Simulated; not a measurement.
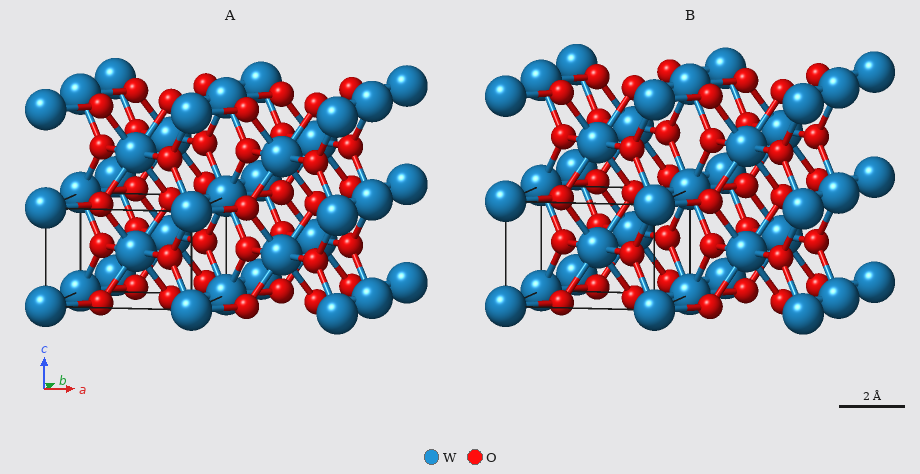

Two geometries of a crystal of WO₂ (built on the rutile type) (coarse preliminary run), drawn at one scale. One is the start of a relaxation, the other its converged end. The picture is a ball-and-stick view of the cell of the calculation, repeated 2 × 2 × 2 with one cell outlined, seen slightly off an axis.

The calculation used an electronic-structure code, DFT PBE+U, scalar-relativistic, plane waves, PAW. Set-up: plane-wave cutoff 420 eV; k-point mesh 4 × 4 × 6; occupations gaussian; smearing width 0.1 eV; U W 6.2 eV; collinear spin; cell and atoms relaxed; force threshold 0.05 eV/Å; at most 80 steps.

> Which one is relaxed?

Structure B is the relaxed one. After 4 accepted moves (6 points after the start) the energy has fallen by 155 meV per atom. The largest force component goes from 1.1 to 0.00043 eV/Å. The pressure goes from 34.84 to 0.06 GPa. The SCF was repeated twice at an unchanged geometry on a basis and grid sized afresh for the cell, which shifted the energy by 9.5 meV per atom at most. The largest moves relative to the cell, 0.019 Å, are those of O atoms. W stays in place. Cell: a = b 4.630 → 4.724 Å (+2.0 %), c 3.055 → 3.264 Å (+6.8 %). Volume +11.2 %. Near-neighbour distances that change, for instance: W–W 3.055 → 3.264 Å, O–W 1.991 → 2.100 Å, O–W 1.997 → 2.018 Å. The space group stays P4_2/mnm (No. 136). Cost: 34 s on 1 thread of Intel(R) Xeon(R) 6975P-C (Granite Rapids), with other jobs on the host, peak memory 0.52 GiB.
